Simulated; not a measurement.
System: Al, space group Fm-3m (No. 225) (one of a set of cubic test structures, which need not be the stable phase).

One of the inputs:
```
crystal:
  lattice:
    - [0.0, 2.006442544526, 2.006442544526]
    - [2.006442544526, 0.0, 2.006442544526]
    - [2.006442544526, 2.006442544526, 0.0]
  atoms:
    - { symbol: Al, position: [0.0, 0.0, 0.0] }
kpoints:
  mp_grid: { grid: [6, 6, 6] }
hamiltonian:
  xc: hse06
  pseudopotentials: { kind: paw, source: dft }
scf:
  occupations: { method: fermi_dirac, width: 0.1 }
  convergence: { dr2_threshold: "1e-10 eV" }
  exx: { energy_threshold: "1e-8 eV", singularity: regularized }
output:
  forces: true
  stress: true
  eigenvalues: true
```

Run as:
```bash
dft run input.yaml --threads 2
```

Computed with a development build: equation of state of a cubic crystal from periodic Kohn-Sham density functional theory without spin, third-order Birch-Murnaghan fit to the free energies; pressure corrected for the finite basis. Level: HSE06.

- structure type: fcc
- atoms in cell: 1
- space group number: 225
- lattice centring: face-centred primitive
- k mesh: 6×6×6
- occupation method: Fermi–Dirac
- occupation width: 0.1 eV
- wave cutoff: 900 eV
- datasets: hand-made PAW
- density tolerance: 1e-10 eV
- bands: 10
- density cutoff ratio: 4
- search for lower states: default
- exchange singularity: regularized

Predict the energy above the lowest point and pressure against volume. The volume takes the values 15.17, 15.66, 16.16, 16.65, 17.14 Å³/atom.

A third-order Birch–Murnaghan fit gives V0 = 16.40 Å³/atom, B0 = 80.7 GPa and B′ = 4.4. The energy above the lowest point is 26.2 meV/atom at volume 15.17 Å³/atom and 6.9 meV/atom at 17.14 Å³/atom; the lowest computed point is at volume 16.65 Å³/atom (0.0 meV/atom). The pressure falls from 7.5 GPa at volume 15.17 Å³/atom to −3.2 GPa at 17.14 Å³/atom, and changes sign near 16.41 Å³/atom.

```tsv
volume (Å³/atom)	energy above the lowest point (meV/atom)	pressure (GPa)
15.17	26.2	7.5
15.66	8.3	4.1
16.16	0.1	1.3
16.65	0.0	-1.2
17.14	6.9	-3.2
```

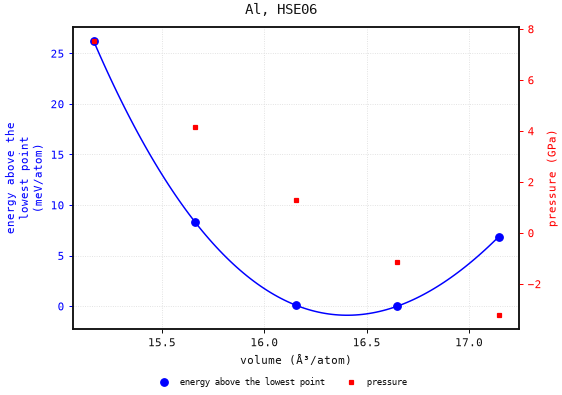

Note: coarse k-mesh, values are not converged in k.
